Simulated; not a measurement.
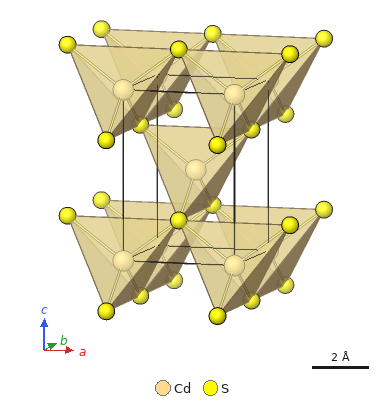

View slightly off an axis, drawn as a polyhedral model. The conventional unit cell is outlined; an atom on or near a face, edge or corner is repeated at each equivalent position. Some neighbours outside the box are added.

CdS, space group I-4m2 (No. 119), a = 4.157 Å, b = 4.157 Å, c = 6.172 Å, α = 90.00°, β = 90.00°, γ = 90.00°. It goes back to a structure type filled with these elements by a generator (whether the compound takes this form wasn't checked). The cell was then strained or its atoms displaced on purpose. An electronic-structure calculation with the program was run on it.

This one geometry was computed with an electronic-structure code (DFT, plane waves, PAW) at three levels of theory: PBE, r2SCAN and HSE06. It was relaxed with r2SCAN and then strained.

### How does the band gap change with the level of theory?

PBE: a gap of 0.93 eV, direct; r2SCAN: a gap of 1.37 eV, direct; HSE06: a gap of 1.92 eV, direct.

### Collect the results in a table.

| level | cutoff (eV) | k-mesh of the run's cell | gap (eV) | pressure (GPa) |
| --- | --- | --- | --- | --- |
| PBE | 420 | 8×8×8 | 0.93 | -1.3 |
| r2SCAN | 500 | 8×8×8 | 1.37 | -2.7 |
| HSE06 | 420 | 6×6×6 | 1.92 | -2.5 |

Gaps are taken on the k-mesh, the band path or extra points of each run.

Wall time of the runs with 2 atoms in the input: PBE single point, 4.4 s; r2SCAN single point, 10 s; HSE06 single point, 2.3 min. They ran on 4 threads of Intel Xeon at 2.5 GHz (Skylake/Cascade Lake). This isn't a like-for-like benchmark. The hosts were shared with other jobs. The program was a development build.
